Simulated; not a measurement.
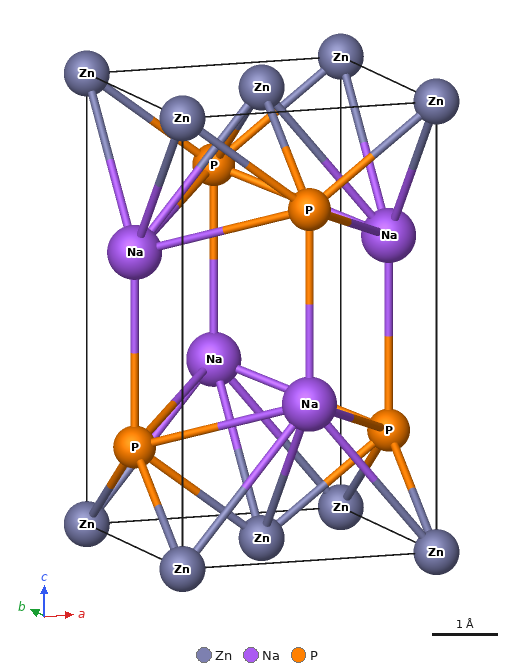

View slightly off an axis, drawn as a ball-and-stick model. The wireframe shows the conventional unit cell. Cell: a = 4.20 Å, b = 4.20 Å, c = 7.08 Å, α = 90.00°, β = 90.00°, γ = 90.00°.

Provenance: a generated cell, made by putting these elements into a known structure type (the compound may or may not exist in this form); not relaxed. It was run through an electronic-structure code as a DFT input.

> Characterise what is shown.

The formula is NaZnP. The structure has P4/nmm (No. 129) symmetry and a primitive tetragonal lattice. The prototype is PbFCl type. Cell content 2 Na, 2 Zn, 2 P; Z = 2. Zn is surrounded by four Na and four P in a distorted cubic arrangement (about 3.2 Å to Na, 2.6 Å to P). Na is linked to five P and four Zn (about 3.1 Å to P, 3.2 Å to Zn). P is coordinated by five Na and four Zn (about 3.1 Å to Na, 2.6 Å to Zn). With all bonds counted the structure is a three-dimensional framework. Leaving out the bonds to Na, what remains is ZnP layers parallel to (001).

The numbers come from DFT, PAW plane waves, PBEsol, using a cutoff energy of 420 eV, the zone sampled with 6×6×4 points, Gaussian smearing of 0.027 eV, no spin polarisation.

> What is the electronic character?

A semiconductor at this level, with a gap of 0.67 eV on the k-mesh.

> Give the Bader charge of each element.

Na +0.82 e; Zn +0.45 e; P -1.27 e.

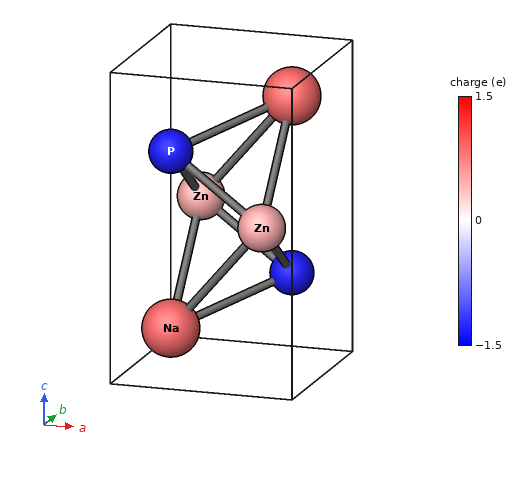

The atoms coloured by those charges. The run's cell of 6 atoms is drawn, so axes and origin can differ from the first picture.

> Does this geometry sit at a stationary point of the energy?

No. The largest force is 1.07 eV/Å, on P. The pressure is -6.4 GPa, so the cell would contract.

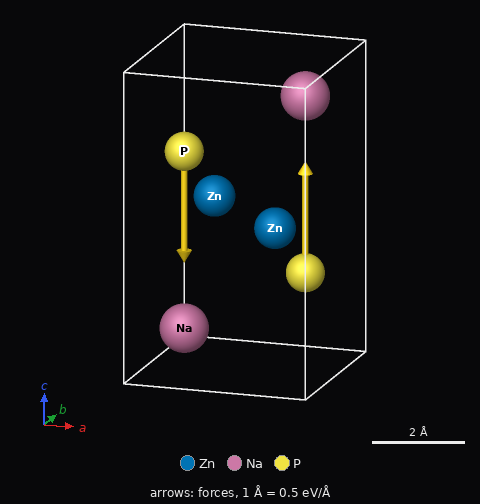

The forces as arrows. The run's cell of 6 atoms is drawn, so axes and origin can differ from the first picture.

Timing: the run behind this (6 atoms in its input) needed 51 s of wall time on one thread (processor not recorded). The program was a development build.
